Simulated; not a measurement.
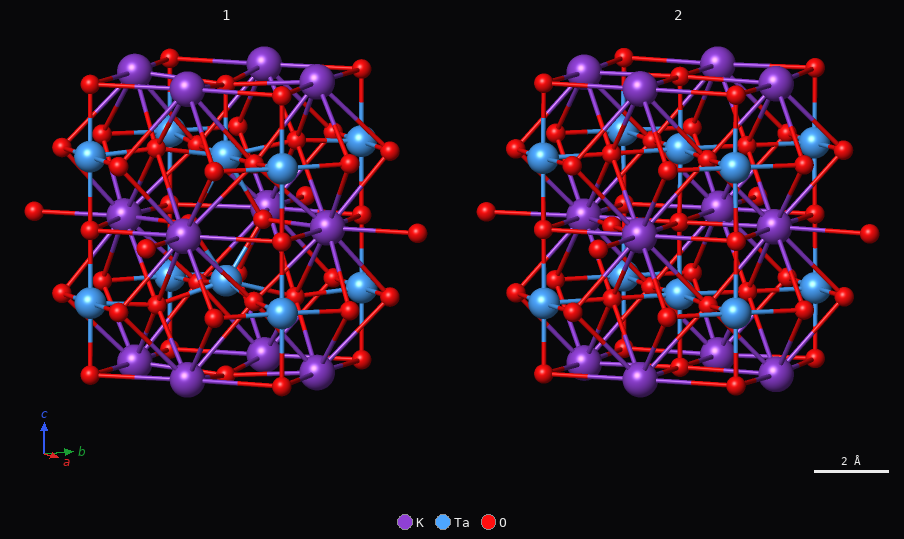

Two geometries of a defect cell of composition K$_{8}$Ta$_{8}$O$_{25}$ (cell charge −2), drawn at one scale. One is the start of a relaxation, the other its converged end. A ball-and-stick model of the atoms within 5.8 Å of the atom that moves most (axes of the cell of the calculation (origin shifted)), seen slightly off an axis.

Computed with DFT, PBEsol, PAW, plane waves. Settings: plane-wave cutoff 420 eV; k-point mesh 1 × 1 × 1; mesh shifted by (0.25, 0.25, 0.25); no spin polarisation; atoms relaxed in a fixed cell; force threshold 0.03 eV/Å; at most 80 steps.

Which one is relaxed?

Structure 1 is the relaxed one. An O atom moves most: 1.05 Å along +b. Largest moves by element: O 1.05 Å, Ta 0.37 Å, K 0.23 Å. The lattice vectors keep their values. Among the contacts that change: K–O 2.778 → 3.834 Å, K–O 2.819 → 3.838 Å, O–Ta 2.801 → 1.948 Å, O–Ta 2.849 → 2.102 Å. New near contacts form: O–Ta (2.80 → 1.95 Å), O–Ta (2.85 → 2.10 Å). Near contacts open: K–O (2.78 → 3.83 Å), K–O (2.82 → 3.84 Å). Bond angles that change, for instance: Ta–O–Ta 178.3° → 115.1°, K–O–K 179.6° → 128.4°, O–Ta–O 89.8° → 138.8°. Over 13 accepted moves (15 points after the start) the energy falls by 7.992 eV per cell of the calculation. Largest force component: 4.8 eV/Å at the start, 0.012 eV/Å at the end. The line search rejected the trial steps at points 10, 14 of the run, counted from 0. The run took 50 s on 8 threads of Intel(R) Xeon(R) Platinum 8259CL CPU @ 2.50GHz, peak memory 1 GiB.

Limits of the set-up: the periodic images lie only 8.0 Å apart, so the values are limited by the cell's size; the cell is charged, on a uniform background, and energies carry no finite-size correction.
